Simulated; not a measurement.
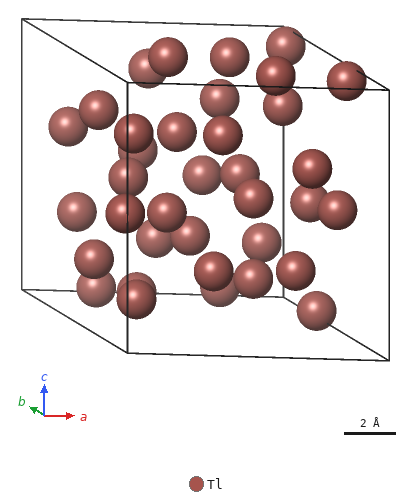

Starting frame of a dynamics run of a 36-atom cell of Tl. It starts from the last geometry of an earlier run, with fresh velocities. The picture is a spheres-only view of the simulation cell, seen slightly off an axis.

All numbers below come from an electronic-structure code, DFT PBEsol, scalar-relativistic, plane waves, PAW.

Input file:
```yaml
accuracy: low
crystal:
  lattice:
    - [10.38, 0.0, 0.0]
    - [-5.19, 8.989344, 0.0]
    - [0.0, 0.0, 11.06508]
  atoms:
    - { symbol: Tl, position: [-0.01812232, -0.06606025, -0.05852351] }
    - { symbol: Tl, position: [0.11717849, 0.20514439, 0.15393253] }
    - { symbol: Tl, position: [0.02471984, 0.08219538, 0.4973483] }
    - { symbol: Tl, position: [0.10841848, 0.20977963, 0.76502132] }
    - { symbol: Tl, position: [-0.02470049, 0.34142759, -0.04754845] }
    - { symbol: Tl, position: [0.06444075, 0.47642598, 0.23710266] }
    - { symbol: Tl, position: [-0.06767171, 0.32235685, 0.4788401] }
    - { symbol: Tl, position: [0.12403912, 0.58043829, 0.7650571] }
    - { symbol: Tl, position: [-0.01896098, 0.63971603, 0.03342686] }
    - { symbol: Tl, position: [0.16435197, 0.88560355, 0.31836608] }
    - { symbol: Tl, position: [-0.0431233, 0.64103215, 0.43322204] }
    - { symbol: Tl, position: [0.13168646, 0.885643, 0.6324283] }
    - { symbol: Tl, position: [0.26410286, -0.04987935, 0.02663767] }
    - { symbol: Tl, position: [0.40521726, 0.18809881, 0.26940757] }
    - { symbol: Tl, position: [0.43769796, -0.01423993, 0.53054728] }
    - { symbol: Tl, position: [0.47448705, 0.2723183, 0.75408243] }
    - { symbol: Tl, position: [0.34299524, 0.46582461, -0.0059752] }
    - { symbol: Tl, position: [0.50829698, 0.66705091, 0.29146028] }
    - { symbol: Tl, position: [0.29771606, 0.36439026, 0.44217989] }
    - { symbol: Tl, position: [0.40469821, 0.53427477, 0.70285648] }
    - { symbol: Tl, position: [0.31387867, 0.69125588, 0.07209634] }
    - { symbol: Tl, position: [0.49096692, 0.94702978, 0.21682164] }
    - { symbol: Tl, position: [0.26386962, 0.6464465, 0.50457864] }
    - { symbol: Tl, position: [0.46904567, 0.96548096, 0.83786122] }
    - { symbol: Tl, position: [0.7481906, -0.02373529, 0.03519739] }
    - { symbol: Tl, position: [0.74449261, 0.25180021, 0.26578041] }
    - { symbol: Tl, position: [0.66785515, -0.05592227, 0.45452654] }
    - { symbol: Tl, position: [0.77009037, 0.15792417, 0.66566484] }
    - { symbol: Tl, position: [0.66289604, 0.23798387, -0.01271437] }
    - { symbol: Tl, position: [0.68209786, 0.49839674, 0.17653258] }
    - { symbol: Tl, position: [0.62511962, 0.35569715, 0.50554885] }
    - { symbol: Tl, position: [0.84858168, 0.63211152, 0.78852052] }
    - { symbol: Tl, position: [0.65739763, 0.66056073, -0.04347576] }
    - { symbol: Tl, position: [0.8671502, 0.8772958, 0.22666191] }
    - { symbol: Tl, position: [0.71599754, 0.70924458, 0.51518959] }
    - { symbol: Tl, position: [0.70277142, 0.8679584, 0.7555702] }
basis:
  ecutwfc: 420.0
kpoints:
  mp_grid: { grid: [1, 1, 1] }
hamiltonian:
  xc: pbesol
scf:
  occupations: { method: fermi_dirac, width: 0.1 }
  lower_state_search: "off"
md:
  timestep: 3
  n_steps: 400
  ensemble: nvt_langevin
  temperature: 720.0
  initial_velocities: maxwell_boltzmann
  seed: 703236
  friction: 0.02
  temperature_schedule:
    - { n_steps: 300, end_temperature: 300.0 }
    - { n_steps: 100, end_temperature: 300.0 }
```

Run as
```bash
dft run input.yaml --threads 4 --pin off --max-ram 10240MiB --backend cpu --events-out ev --progress --plain --runs-dir out
```

What does the trajectory do?

Under the programmed temperature the kinetic temperature goes from 649 K (first eighth) to 327 K (last eighth), with a peak of 882 K. The potential energy in the second half lies on average 111 meV per atom below the first frame. The first frame is far from relaxed (forces up to 2.0 eV/Å), so much of the motion is the structure settling. In the second half of the run the atoms are, in the root-mean-square, this far from where they began (common drift taken out): Tl 0.60 Å. Against the typical shortest distance between atoms in the first frame, about 2.9 Å these are large excursions, but over 1.20 ps one can't yet tell strong vibration from the start of diffusion.

Along the run (each row but the first and the last is the mean over the interval that it begins):

| time (fs) | potential energy (meV/atom) | T (K) |
| --- | --- | --- |
| 0.0 | 0.0 | 700 |
| 198.0 | -57.6 | 610 |
| 396.0 | -85.9 | 539 |
| 594.0 | -100.2 | 383 |
| 792.0 | -114.2 | 346 |
| 990.0 | -117.0 | 310 |
| 1188.0 | -116.9 | 363 |

The paths of the atoms:

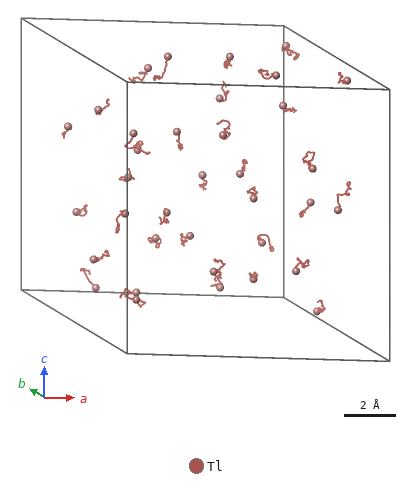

Limits of the set-up: the k-point mesh may be coarse for a cell with partly filled bands; the program's low-accuracy preset was used.

The PBEsol dynamics run behind this (36 atoms in its input) needed 21 min of wall time on 4 threads of Intel Xeon 6975P-C (Granite Rapids). The host was shared with other jobs. The program was a development build.
